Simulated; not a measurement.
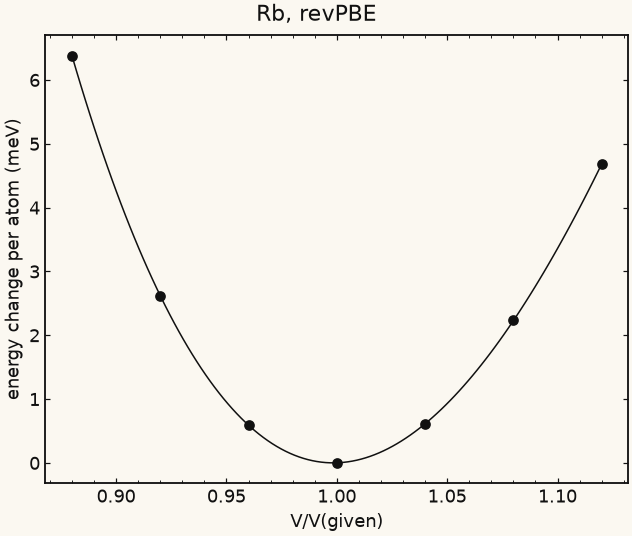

The figure shows the energy change per atom against V/V(given) for Rb, space group Fd-3m (No. 227).

The given structure:
```yaml
crystal:
  lattice:
    - [0.00000, 5.38958, 5.38958]
    - [5.38958, 0.00000, 5.38958]
    - [5.38958, 5.38958, 0.00000]
  atoms:
    - { symbol: Rb, position: [0.12500, 0.12500, 0.12500] }
    - { symbol: Rb, position: [0.87500, 0.87500, 0.87500] }
```

How it was computed, with an electronic-structure code: plane-wave DFT, scalar-relativistic PAW made under PBE with cores redone for the functional, no dispersion; the given relaxed cell is scaled uniformly, energy at zero smearing counts from the unscaled cell, pressure at the given Fermi-Dirac smearing is positive in compression. Level: revPBE, no spin polarisation.

| setting | value |
| --- | --- |
| wave cutoff | 420 eV |
| smearing width | 0.1 eV |
| k mesh | 6×6×6 |

V(given) is 156.55 Å³/atom.

From this curve and the settings, what does the calculation give for the pressure at the same points?

The pressure falls from 0.12 GPa at V/V(given) 0.88 to −0.07 GPa at 1.12, and changes sign near 1.00.

| V/V(given) | pressure (GPa) |
| --- | --- |
| 0.88 | 0.12 |
| 0.92 | 0.07 |
| 0.96 | 0.03 |
| 1.00 | 0.00 |
| 1.04 | −0.03 |
| 1.08 | −0.05 |
| 1.12 | −0.07 |

Timing: 7 timed runs behind this (revPBE equation of state; inputs of 2 atoms) needed 1.8 to 2.7 s of wall time each (median 1.9 s), on 2 threads (processor not recorded). The program was a development build.
